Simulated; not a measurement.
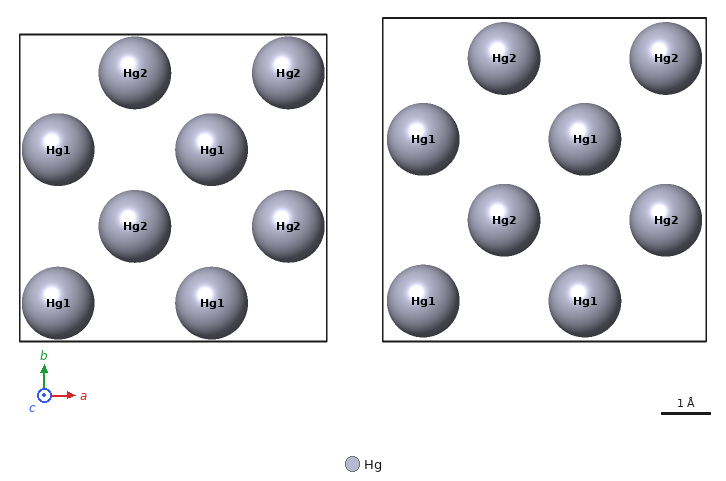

Two geometries of a crystal of Hg (a generated structure, set up in Fd-3m), drawn at one scale. One is the start of a relaxation, the other its converged end. The picture is a spheres-only view of the conventional cell (4 times the calculation's cell), seen along the c axis. Lengths and directions refer to the drawn axes.

These are results of an electronic-structure code, DFT, PBEsol, plane waves (420 eV) with PAW, scalar-relativistic, not measurements. (plane-wave cutoff 420 eV; k-point mesh 9 × 9 × 9; occupations fermi dirac; smearing width 0.1 eV; no spin polarisation; cell and atoms relaxed; force threshold 0.01 eV/Å; at most 60 steps)

### Which geometry has the lower energy?

The right one is the relaxed one. Phase: diamond. After 3 accepted moves (4 points after the start) the energy has fallen by 0.115 eV per cell of the calculation. All forces vanish by symmetry, so only the cell relaxes. The pressure goes from 4.31 to 0.00 GPa. The SCF was repeated once at an unchanged geometry on a basis and grid sized afresh for the cell, which shifted the energy by 1.4 meV per cell of the calculation at most. The atoms keep their places relative to the cell (all moves are under 0.005 Å). The volume changes by +17.0 %, with a = b = c 6.293 → 6.631 Å (+5.4 %). Near-neighbour distances that change, for instance: Hg1–Hg2 2.725 → 2.871 Å. The space group stays Fd-3m (No. 227). The program noted that a PAW file was made for another functional than the run's. The run took 4.9 s on 2 threads of Intel(R) Xeon(R) Platinum 8488C (Sapphire Rapids), on a shared host, peak memory 0.42 GiB.
